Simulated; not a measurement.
```
CELL_PARAMETERS angstrom
3.16000 0.00000 0.00000
-1.58000 2.73664 0.00000
0.00000 0.00000 42.35400
ATOMIC_POSITIONS crystal
S 0.66667 0.33333 0.21357
Mo 0.33333 0.66667 0.25052
S 0.66667 0.33333 0.28742
S 0.33333 0.66667 0.35660
Mo 0.66667 0.33333 0.39351
S 0.33333 0.66667 0.43046
```

Computed without spin polarisation.

The calculation used DFT HSE06, scalar-relativistic, plane waves, PAW.

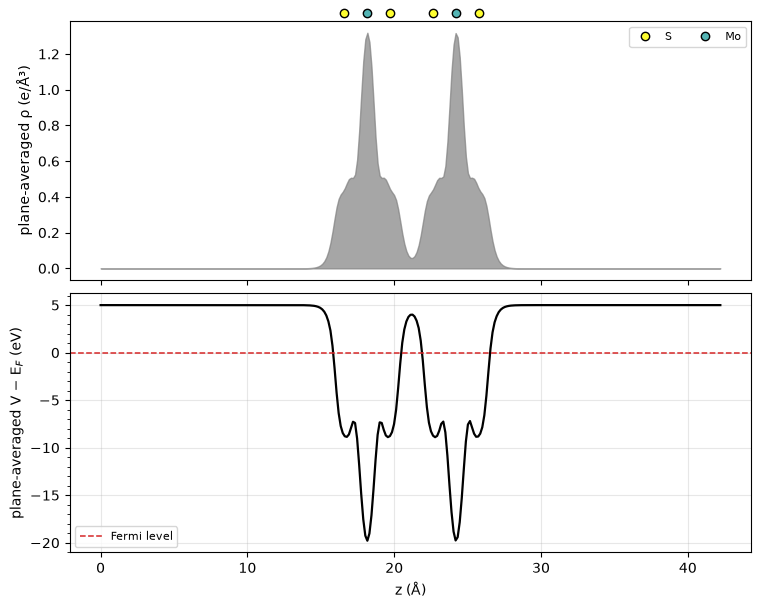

MoS₂. Plane average of the electrostatic potential energy of an electron and of the valence charge density (pseudo) across the slab. Circles mark the heights of the atoms.

The density is the valence pseudo-density of a PAW calculation; it isn't the true density close to the nuclei.

**How far above the Fermi level of the calculation is the vacuum level?**

5.0 eV. The slab has a gap, so where the Fermi level lies in it, or at its edge, is a convention, and this isn't a work function in the metallic sense.

**How thick is the slab, and how wide the vacuum?**

The outermost nuclei are 9.2 Å apart, in 6 atomic planes; the rest of the cell's height, 33.2 Å, is vacuum.

Run time: the HSE06 single point behind this (6 atoms in its input) needed 83 s of wall time on 4 threads of Intel Xeon 6975P-C (Granite Rapids), with a peak memory of 5.3 GiB. The host was shared, so the time is rough. The program was a development build.
